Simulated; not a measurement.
SnO

```yaml
crystal:
  lattice:
    - [2.44897, -2.80162, 0.00000]
    - [2.44897, 2.80162, 0.00000]
    - [0.00000, 0.00000, 10.89300]
  atoms:
    - { symbol: Sn, position: [0.00001, 0.99999, 0.98997] }
    - { symbol: Sn, position: [0.99999, 0.00001, 0.48997] }
    - { symbol: Sn, position: [0.49987, 0.50013, 0.26702] }
    - { symbol: Sn, position: [0.50013, 0.49987, 0.76702] }
    - { symbol: O, position: [0.99998, 0.49998, 0.37850] }
    - { symbol: O, position: [0.00002, 0.50002, 0.87850] }
    - { symbol: O, position: [0.50002, 0.00002, 0.37850] }
    - { symbol: O, position: [0.49998, 0.99998, 0.87850] }
```

Space group Cmme (the run itself found Cmc21); computed pressure about 5 GPa in this cell.

These are results of an electronic-structure code, DFT, PBE, plane-wave PAW, default files, scalar-relativistic, not measurements.

### What will maps of the valence pseudo-density and electron localisation function show?

Sn–O (2.22 Å): ρ is about 0.47 e/Å³ halfway; the ELF peaks at about 0.85 in the valence shell of O, 0.6 Å from its nucleus, and is about 0.20 at the midpoint (no shared electron pair shows on this line).

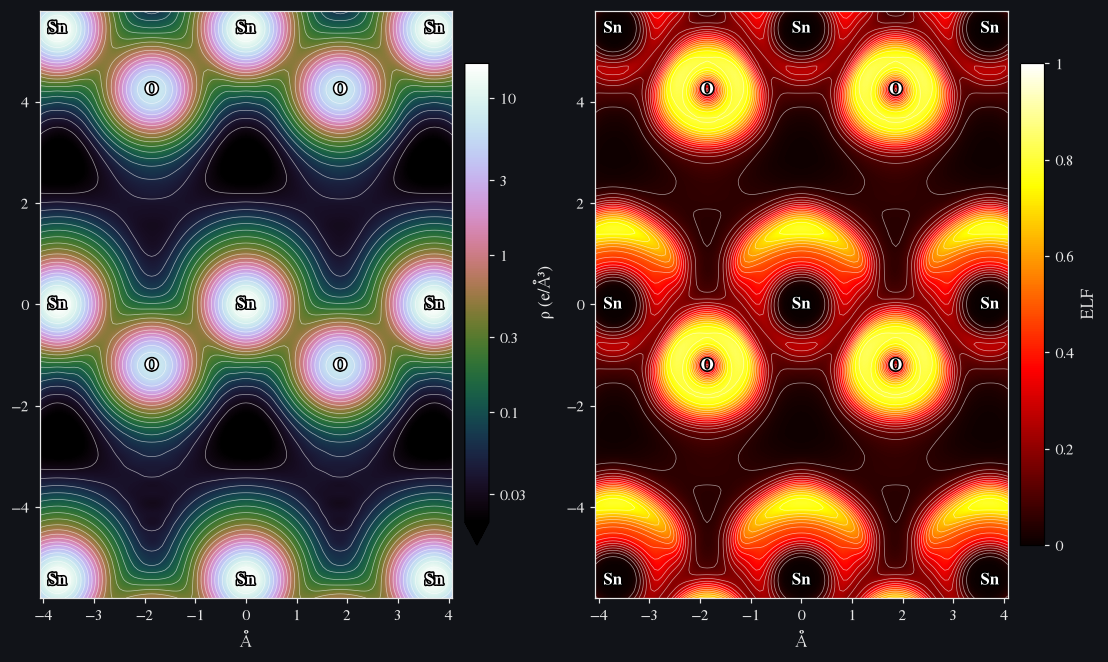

Computed valence pseudo-density and electron localisation function on the (100) plane of the calculation cell, in this order. 

Timing: the run behind this (8 atoms in its input) took 57 s of wall time on one thread of Intel Xeon 6975P-C (Granite Rapids), with a peak memory of 0.57 GiB. Launch command: `dft run input.yaml --threads 1 --pin off --max-ram 3072MiB --backend cpu --events-out ev --progress --plain --runs-dir out`. The host was shared, and the program was a development build.
